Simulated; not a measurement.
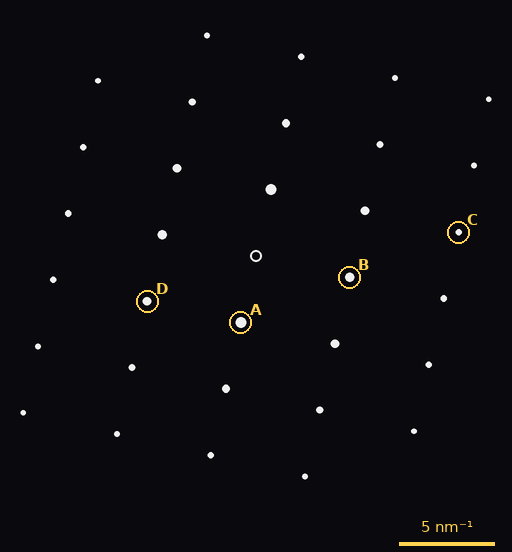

Simulated selected-area electron diffraction pattern (200 kV, kinematic approximation, thin crystal, B = 0.3 Å² for all atoms). The zone axis points towards the electron source and the pattern is seen from the source side.

Crystal: Tl, space group Im-3m (No. 229), a = 3.94 Å. Structure: the input geometry of an electronic-structure calculation (not necessarily at equilibrium); the starting structure was generated, so it need not be a known form of this composition.

Spot A is indexed -1 1 0 and spot B 0 0 2.

Q: Index the other marked spots.

A: C = −A + 2B = 1 -1 4 (d = 0.928 Å). D = A − B = -1 1 -2 (d = 1.608 Å).

Q: Find the zone axis.

A: The cross product of A and B is parallel to [110]; every spot obeys hu + kv + lw = 0.

The HSE06 single point behind this took 2.1 min of wall time on 4 threads (processor not recorded). The program was a development build.
